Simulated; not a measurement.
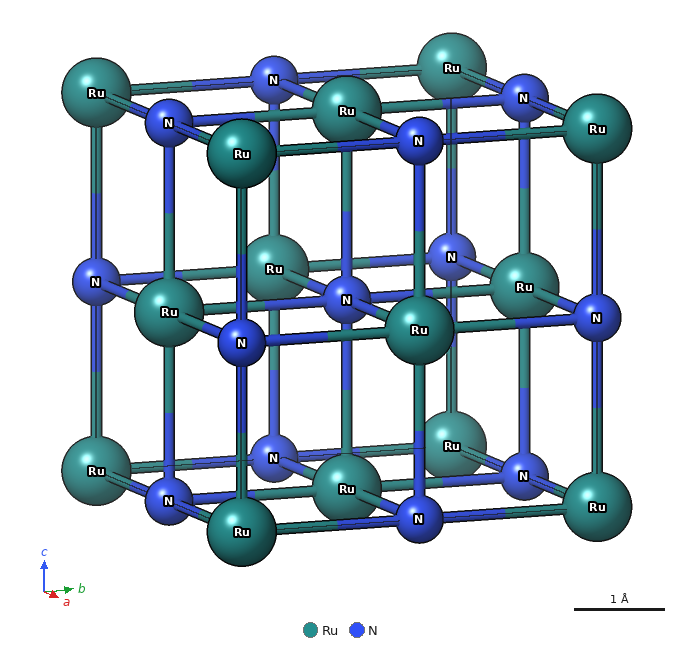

Drawn in the ball-and-stick manner and seen slightly off an axis. The conventional unit cell is drawn as a box. Cell: a = 4.28 Å, b = 4.28 Å, c = 4.28 Å, α = 90.00°, β = 90.00°, γ = 90.00°.

The model is a generated cell, made by putting these elements into a known structure type (the compound may or may not exist in this form); its atoms and cell weren't optimised. An electronic-structure calculation with the program was run on it.

> State composition, symmetry and coordination.

The solid is RuN. The lattice is face-centred cubic and the space group Fm-3m (No. 225). The prototype is rock salt (NaCl type). Cell content 4 Ru, 4 N; Z = 4. Each Ru atom is coordinated by six N in an octahedral arrangement at about 2.1 Å. N bonds to six Ru in an octahedral arrangement at about 2.1 Å. Not all metal-metal contacts are counted. The bonds build a three-dimensional framework.

Computational set-up: DFT, PAW plane waves, PBE, wavefunction cutoff 420 eV, k-points about 0.37 Å⁻¹ apart, Fermi-Dirac smearing of 0.047 eV, collinear spins.

> Which atoms carry magnetic moments in this run, and how do they order?

The state reached is ferromagnetic. Sizes: Ru 0.6 μB; net moment 1.8 μB in the run's cell of 4 atoms.

> What does the calculation say: metal or gapped?

A metal: bands cross the Fermi level.

> What are the atomic charges by Bader's partition?

Ru +1.13 e; N -1.13 e.

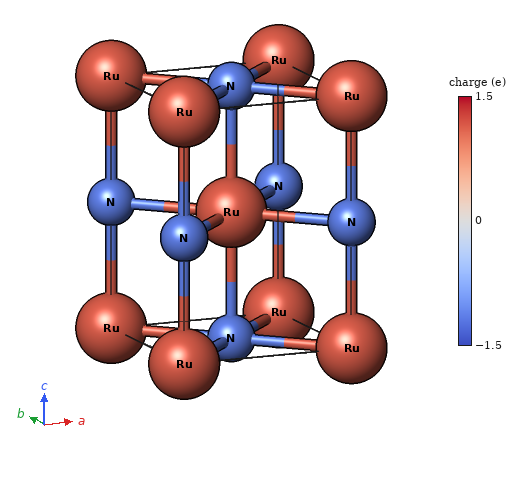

The atoms coloured by those charges. The run's cell of 4 atoms is drawn, so axes and origin can differ from the first picture.

> Are forces and stress small enough to call this relaxed?

No. All forces vanish to within 0.01 eV/Å. The pressure is 6.0 GPa, so the cell would expand.

Timing: the run behind this (4 atoms in its input) took 36 s of wall time on one thread (processor not recorded). The program was a development build.
